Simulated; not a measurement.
# Sc₂AlN₂: what the fields show

Input

```
crystal:
  lattice:
    - [-1.6019426512, 1.6019426512, 6.0957625172]
    - [1.6019426512, -1.6019426512, 6.0957625172]
    - [1.6019426512, 1.6019426512, -6.0957625172]
  atoms:
    - { symbol: Sc, position: [0.660764402, 0.660764402, 0.0] }
    - { symbol: Sc, position: [0.339235598, 0.339235598, 0.0] }
    - { symbol: Al, position: [0.0, 0.0, 0.0] }
    - { symbol: "N", position: [0.8395914773, 0.8395914773, 0.0] }
    - { symbol: "N", position: [0.1604085227, 0.1604085227, 0.0] }
basis:
  ecutwfc: 500
kpoints:
  mp_grid: { grid: [14, 14, 14] }
  band_path:
    path:
      - [[0.0, 0.0, 0.0], [0.0, 0.0, 0.5], [0.25, 0.25, 0.25], [0.0, 0.5, 0.0], [0.0, 0.0, 0.0], [0.5, 0.5, -0.5], [0.26726545, 0.73273455, -0.26726545]]
      - [[-0.26726545, 0.26726545, 0.26726545], [0.0, 0.0, 0.0]]
      - [[0.0, 0.0, 0.5], [-0.0345309, 0.0345309, 0.5]]
      - [[0.5, 0.5, -0.0345309], [0.5, 0.5, -0.5]]
    npoints: 14
hamiltonian:
  xc: r2scan
scf:
  occupations: { method: gaussian, width: 0.1 }
  n_extra_bands: 12
output:
  forces: true
  stress: true
  eigenvalues: true
  populations: true
  dos: { projected: true, de: 0.02, nscf_kmesh: { grid: [17, 17, 17] } }
  bader: true
  write_density: true
  write_potential: true
  elf: true
  volumetric_format: npy
```

Launched as:

```sh
dft run input.yaml --threads 1 --pin off --max-ram 2560MiB --backend cpu --events-out ev --progress --plain --runs-dir out
```

Below, planes, directions and counts refer to the conventional cell (a = 3.20 Å, b = 3.20 Å, c = 12.19 Å, α = 90.00°, β = 90.00°, γ = 90.00°).

Space group I4/mmm; a cell that goes back to a database of computed crystals (as listed there, or changed since), not necessarily the ambient phase; a generated structure, not necessarily the stable one; computed without spin polarisation.

Method: DFT r2SCAN, scalar-relativistic, plane waves, PAW.

Core electrons are frozen (PAW), and the valence fields are smoothed inside the atomic spheres.

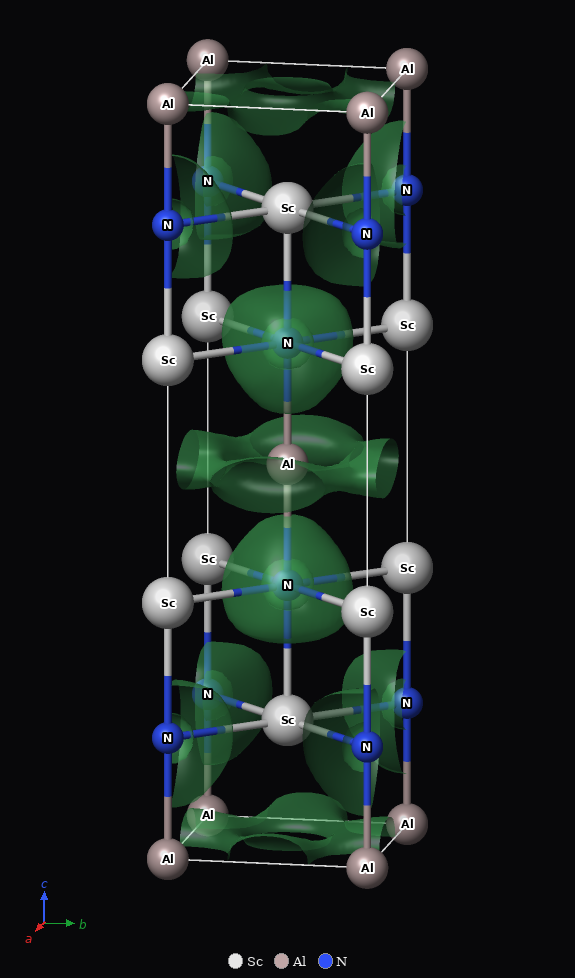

Figure 1. Isosurface of the electron localisation function at 0.65 (green), seen slightly off an axis. Only the valence region is drawn (cores and ρ < 0.01 e/Å³ removed). Sticks mark near contacts.

### Where are the electrons localised?

At this value the surface marks out four regions on N in which the atom's valence shell and bonds are merged and sheets that run through the cell in two directions, counted in one cell of 10 atoms. Regions shared between cells count once. Along the contacts the grid gives the following. Al–N (1.96 Å): the ELF peaks at about 0.85 in the valence shell of N, 0.7 Å from its nucleus, and is about 0.75 at the midpoint. Sc–N (2.18 Å): the ELF peaks at about 0.80 in the valence shell of N, 0.7 Å from its nucleus, and is about 0.15 at the midpoint (no shared electron pair shows on this line).

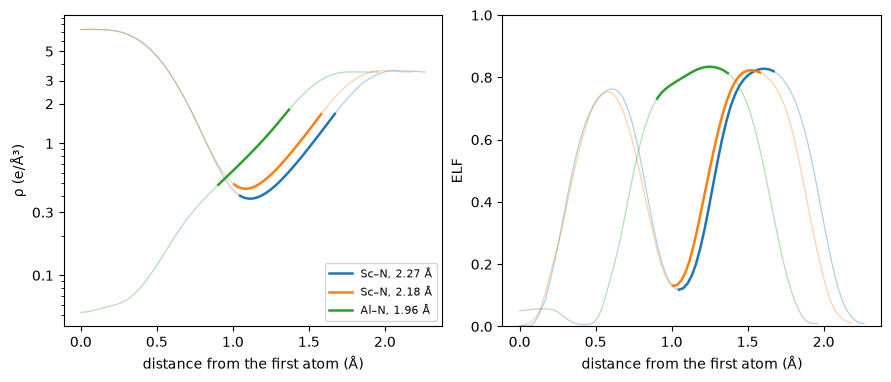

Figure 2. Valence electron density and electron localisation function along straight lines between neighbouring atoms. Thin, pale parts lie inside the atomic spheres.

### What can be read from the curves?

Sc–N (2.27 Å): ρ at the midpoint is about 0.38 e/Å³; the ELF peaks at about 0.85 in the valence shell of N, 0.7 Å from its nucleus, and is about 0.15 at the midpoint; no localised pair shows between them.
Sc–N (2.18 Å): the density is about 0.45 e/Å³ at the midpoint; the ELF peaks at about 0.80 in the valence shell of N, 0.7 Å from its nucleus, and is about 0.15 at the midpoint: no localised pair shows between them.
Al–N (1.96 Å): ρ is about 0.59 e/Å³ halfway; the ELF peaks at about 0.85 in the valence shell of N, 0.7 Å from its nucleus, and is about 0.75 at the midpoint.

### Does the calculation give a band gap?

It is gapless in this calculation (a metal or semimetal).

### What Bader charges does the calculation give?

Electrons move from Sc and Al towards N. Bader charges: Sc +1.76, Al +0.74 and N −2.13 e.

The r2SCAN single point behind this (5 atoms in its input) took 2.6 min (wall time) on one thread of Intel Xeon at 2.7 GHz, with a peak memory of 1 GiB. The host was shared, so the time is rough. The program was a development build.
